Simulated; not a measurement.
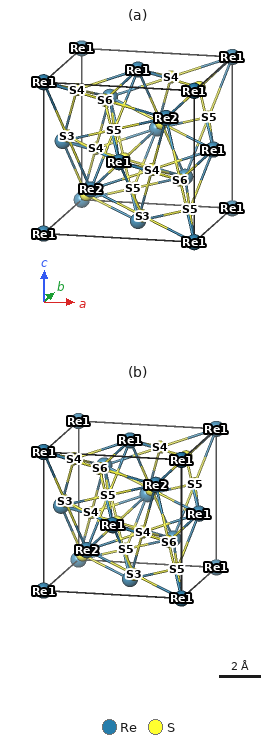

The structure of crystalline ReS$_{2}$ (built on the cubic Laves (C15)_227 type) (coarse preliminary run) before (top) and after (bottom) a relaxation, at one scale.

A ball-and-stick model of the conventional cell (4 times the calculation's cell), seen slightly off an axis. Lengths and directions refer to the drawn axes.

Case: cubic Laves (C15) type (Fd-3m, No. 227).

Method: DFT PBE, scalar-relativistic, plane waves, PAW. Settings: plane-wave cutoff 420 eV; k-point mesh 4 × 4 × 4; occupations gaussian; smearing width 0.1 eV; collinear spin; cell and atoms relaxed; force threshold 0.04 eV/Å; at most 70 steps.

Question: Describe what moved and what it gained.

Answer: After 3 accepted moves (4 points after the start) the energy has fallen by 330 meV per atom. All forces vanish by symmetry, so only the cell relaxes. Pressure: −18.02 GPa at the start and −0.25 GPa at the end. At 1 point the geometry stayed and the basis and grid were re-selected for the new cell (energy shift of 0.9 meV per atom at most each time). No atom moves by more than 0.005 Å relative to the cell. Cell: a = b = c 7.694 → 7.045 Å (−8.4 %). Volume −23.2 %. Some distances before and after: Re1–S3 3.190 → 2.921 Å. The space group stays Fd-3m (No. 227). Cost: 24 s on 1 thread of Intel(R) Xeon(R) Platinum 8375C CPU @ 2.90GHz (Ice Lake) (shared host), peak memory 0.46 GiB.
